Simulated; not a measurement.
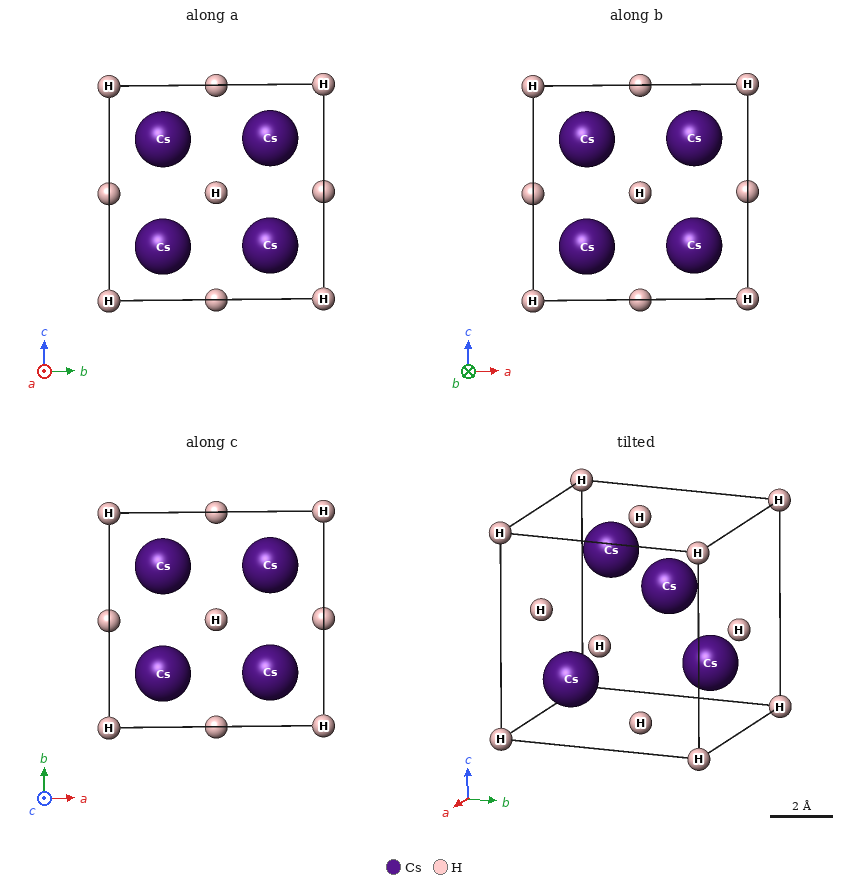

The crystal in a spheres-only representation, seen along the a axis, along the b axis, along the c axis and slightly off an axis. One drawn cell (a repeat of the simulation cell) is framed, with atoms on its boundary repeated.

Lattice parameters: a = 7.026 Å, b = 7.026 Å, c = 7.026 Å, α = 89.41°, β = 89.41°, γ = 89.41°. Put a along x and b in the xy plane.

Give the structure in the form of a POSCAR file, with free fractional coordinates to two decimals.

Answer.
```
Cs H
1.0
     7.026    0.000    0.000
     0.072    7.026    0.000
     0.072    0.071    7.026
Cs H
4 4
Direct
  0.75 0.25 0.25
  0.25 0.75 0.25
  0.25 0.25 0.75
  0.75 0.75 0.75
  0.00 0.50 0.50
  0.50 0.00 0.50
  0.50 0.50 0.00
  0.00 0.00 0.00
```

It derives from a structure type filled with these elements by a generator (whether the compound takes this form wasn't checked). The cell was then strained or its atoms displaced on purpose. It was run through an electronic-structure code as a DFT input.

The PBE single point behind this (2 atoms in its input) took 2.3 s of wall time on 4 threads of Arm Neoverse N1. Command: `dft run input.yaml --threads 4 --pin off --max-ram 3686MiB --backend cpu --events-out ev --progress --plain --runs-dir out`. The host was shared, and the program was a development build.
